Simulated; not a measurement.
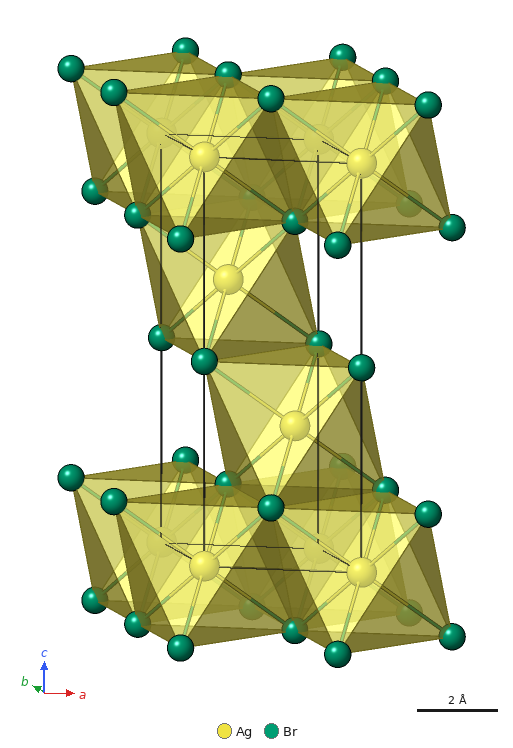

An orthographic polyhedral view of the structure, slightly off an axis. The frame is the conventional unit cell; atoms at its boundary are shown with their periodic copies. Some atoms of the next cells are drawn as well.

AgBr, space group R-3m (No. 166), a = 4.091 Å, b = 4.091 Å, c = 10.422 Å, α = 90.00°, β = 90.00°, γ = 120.00°. It goes back to a structure type filled with these elements by a generator (whether the compound takes this form wasn't checked). The cell was then strained or its atoms displaced on purpose. A calculation with the program used it as input.

This one geometry was computed with an electronic-structure code (DFT, plane waves, PAW) at three levels of theory: PBE, HSE06 and r2SCAN. It was relaxed with r2SCAN and then strained.

Q: How does the band gap change with the level of theory?

A: PBE: a gap of 0.67 eV, indirect; r2SCAN: a gap of 1.27 eV, indirect; HSE06: a gap of 2.02 eV, indirect.

Q: Collect the results in a table.

A:
| level | cutoff (eV) | k-mesh of the run's cell | gap (eV) | pressure (GPa) |
| --- | --- | --- | --- | --- |
| PBE | 420 | 8×8×8 | 0.67 | -0.4 |
| HSE06 | 420 | 6×6×6 | 2.02 | -0.6 |
| r2SCAN | 500 | 8×8×8 | 1.27 | -1.6 |

Gaps are taken on the k-mesh, the band path or extra points of each run.

Wall time of the runs with 2 atoms in the input: PBE single point, 1.5 s; r2SCAN single point, 4 s; HSE06 single point, 53 s. They ran on 2 threads of Arm Neoverse V2. Launch command: `dft run input.yaml --threads 2 --pin off --max-ram 2211MiB --backend cpu --events-out ev --progress --plain --runs-dir out`. This isn't a like-for-like benchmark. The hosts were shared with other jobs. The program was a development build.
